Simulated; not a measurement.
The calculation's input:

```
crystal:
  lattice:
    - [0.0, 2.2641691178, 2.2641691178]
    - [2.2641691178, 0.0, 2.2641691178]
    - [2.2641691178, 2.2641691178, 0.0]
  atoms:
    - { symbol: Si, position: [0.0, 0.0, 0.0] }
    - { symbol: O, position: [0.25, 0.25, 0.25] }
    - { symbol: O, position: [0.75, 0.75, 0.75] }
kpoints:
  mp_grid: { grid: [10, 10, 10] }
  band_path:
    path:
      - [0.0, 0.0, 0.0]
      - [0.5, 0.0, 0.5]
      - [0.625, 0.25, 0.625]
      - [0.375, 0.375, 0.75]
      - [0.5, 0.5, 0.5]
      - [0.5, 0.25, 0.75]
      - [0.0, 0.5, 0.5]
    npoints: 1
hamiltonian:
  xc: r2scan
scf:
  occupations: { method: fixed }
  n_extra_bands: 4
output:
  forces: true
  stress: true
  eigenvalues: true
  write_density: true
  write_potential: true
  elf: true
  volumetric_format: npy
```

Command:

```sh
dft run input.yaml --threads 2 --pin off --max-ram 2211MiB --backend cpu --events-out ev --progress --plain --runs-dir out
```

Below, planes, directions and counts refer to the conventional cell (a = 4.53 Å, b = 4.53 Å, c = 4.53 Å, α = 90.00°, β = 90.00°, γ = 90.00°).

Space group Fm-3m; started from the fluorite prototype, which need not be the ambient phase.

Computed with DFT, r2SCAN, plane waves, PAW.

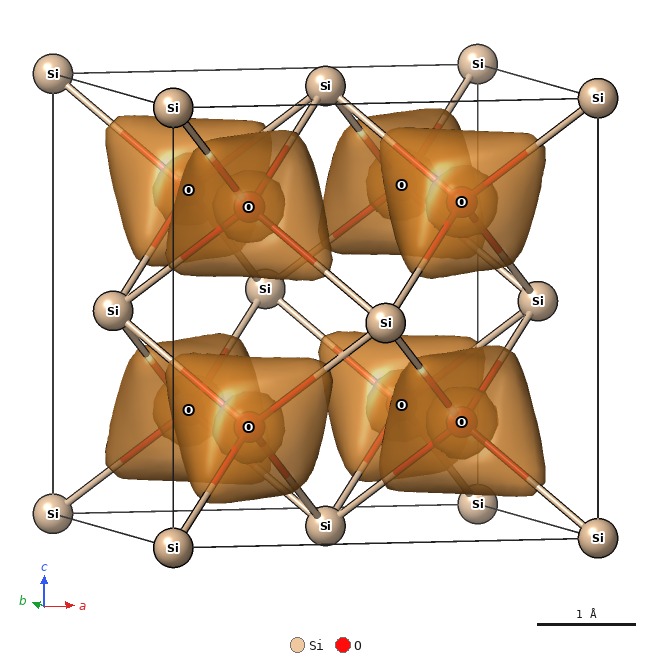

SiO$_{2}$. Isosurface of the electron localisation function at 0.7 (orange), seen at an oblique angle. Only the valence region is drawn (cores and ρ < 0.01 e/Å³ removed). Sticks mark near contacts.

> Identify the bonds, lone pairs and shells in this picture.

The ELF exceeds this value in eight regions on O in which the atom's valence shell and bonds are merged, counted in one cell of 12 atoms. Regions shared between cells count once.

Values along some short contacts:
Si–O (1.96 Å): the ELF peaks at about 0.85 between the atoms.

> Does the calculation give a band gap?

It is gapped, with a Kohn–Sham gap of 2.7 eV on the k-point mesh (the band edges may lie off the mesh, which would make the gap smaller).

Run time: the r2SCAN single point behind this (3 atoms in its input) took 1.5 s (wall time) on 2 threads of Arm Neoverse V1. The host was shared, so the time is rough. The program was a development build.
